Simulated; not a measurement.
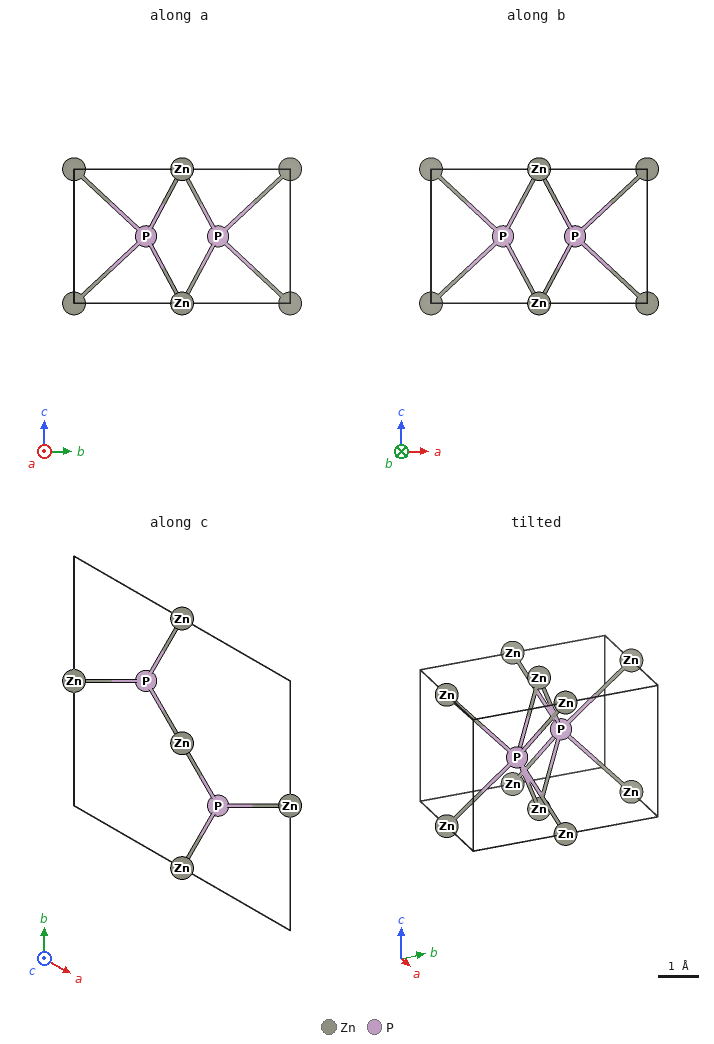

Drawn in the ball-and-stick manner and seen along the a axis, along the b axis, along the c axis and slightly off an axis. One conventional unit cell is framed, with atoms on its boundary repeated.

Lattice parameters: a = 6.334 Å, b = 6.334 Å, c = 3.408 Å, α = 90.00°, β = 90.00°, γ = 120.00°.

### Put the structure into a table of Wyckoff sites.

Space group P6/mmm (No. 191).
```
atom  site       x       y       z
  Zn    3f  0.5000  0.5000  0.0000
   P    2d  0.3333  0.6667  0.5000
```

The cell started as a structure type filled with these elements by a generator (whether the compound takes this form wasn't checked). Earlier steps of the study may have refined or changed the cell and positions. It was run through an electronic-structure code as a DFT input.

Cost: the PBE single point behind this (5 atoms in its input) took 2.6 min of wall time on one thread of Intel Xeon Platinum 8259CL (Skylake/Cascade Lake), with a peak memory of 0.67 GiB. The host was shared, and the program was a development build.
